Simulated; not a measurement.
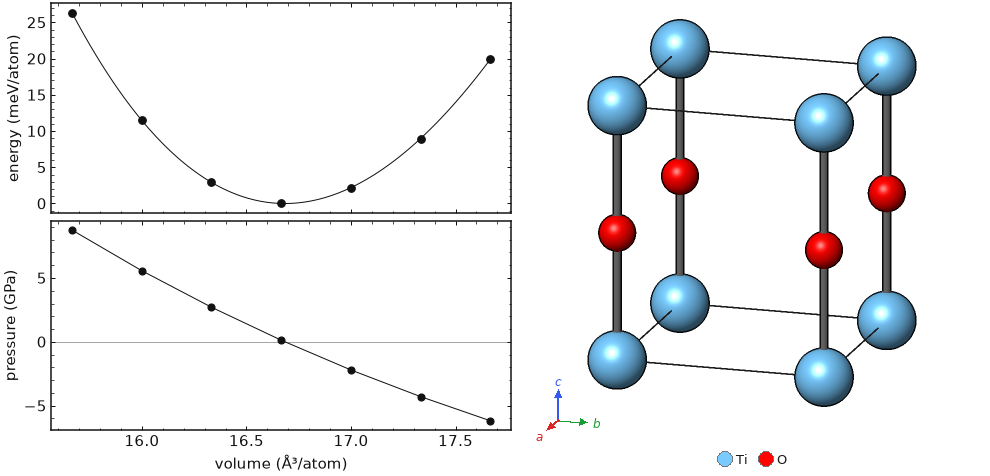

Plotted: energy and pressure against volume for TiO, space group P4/mmm (No. 123) (cell built by us, not taken from a database). The conventional cell is drawn beside the plot.

Cell as given: a = 3.009 Å, b = 3.009 Å, c = 3.680 Å, α = 90.00°, β = 90.00°, γ = 90.00°; 2 atoms.

Method: plane-wave DFT, no spin polarisation; energies at scaled volumes of the given cell, shape and fractions fixed, counted from the fit's minimum, third-order Birch-Murnaghan fit. Level: PBE.

```csv
setting,value
k mesh,9×9×7
occupations,Fermi–Dirac
smearing width,0.05 eV
potentials,built-in PAW
wave cutoff,420 eV
density cutoff,1680 eV
```

Tabulate the plotted points.

```json
{"volume (Å³/atom)": "15.67", "energy (meV/atom)": "26.31", "pressure (GPa)": "8.75"}
{"volume (Å³/atom)": "16.00", "energy (meV/atom)": "11.48", "pressure (GPa)": "5.57"}
{"volume (Å³/atom)": "16.33", "energy (meV/atom)": "2.91", "pressure (GPa)": "2.71"}
{"volume (Å³/atom)": "16.67", "energy (meV/atom)": "0.01", "pressure (GPa)": "0.13"}
{"volume (Å³/atom)": "17.00", "energy (meV/atom)": "2.19", "pressure (GPa)": "-2.20"}
{"volume (Å³/atom)": "17.33", "energy (meV/atom)": "8.97", "pressure (GPa)": "-4.29"}
{"volume (Å³/atom)": "17.67", "energy (meV/atom)": "19.90", "pressure (GPa)": "-6.18"}
```

Caveats: shape and atomic fractions are frozen while scaling, which makes layered, chain and framework solids too stiff.

A run of the PBE equation of state behind this (2 atoms in its input) needed 9.3 s on one thread of Intel Xeon at 2.3 GHz. The host was shared, and the program was a development build.
